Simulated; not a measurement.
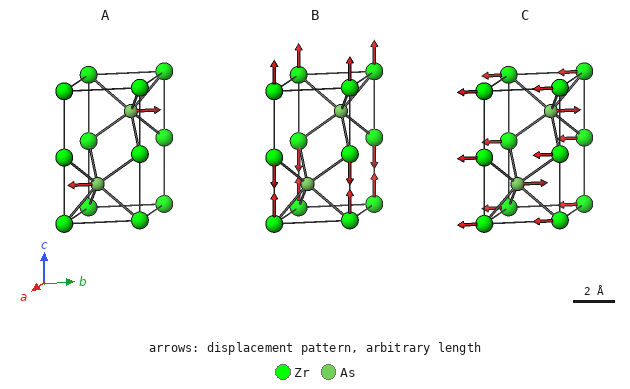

Modes of a crystal of ZrAs (a generated structure), space group P6₃/mmc (No. 194), at the zone centre (one member of each degenerate set). The red arrows are the displacements of the atoms (eigenvector over the root of the mass), of arbitrary overall length and sign. The picture is a ball-and-stick view of the cell of the calculation, seen slightly off an axis.

Level of theory: DFT PBE, scalar-relativistic, plane waves, PAW.

The frequencies depend somewhat on the k-mesh and the smearing.

### Give the symmetry species and the selection rules of each.

A is E₂g, Raman-active by symmetry (175 cm⁻¹). B is B₂u, silent by symmetry (neither infrared- nor Raman-active) (218 cm⁻¹). C is E₁u, infrared-active by symmetry (212 cm⁻¹). The crystal has a centre of inversion, so no mode is both. In a metal the free carriers screen the infrared response.

Time and hardware: the PBE phonon run behind this took 7.6 min on one thread of Intel Xeon 6975P-C (Granite Rapids), with a peak memory of 2.1 GiB. The host was shared, so the time is rough. The program was a development build.
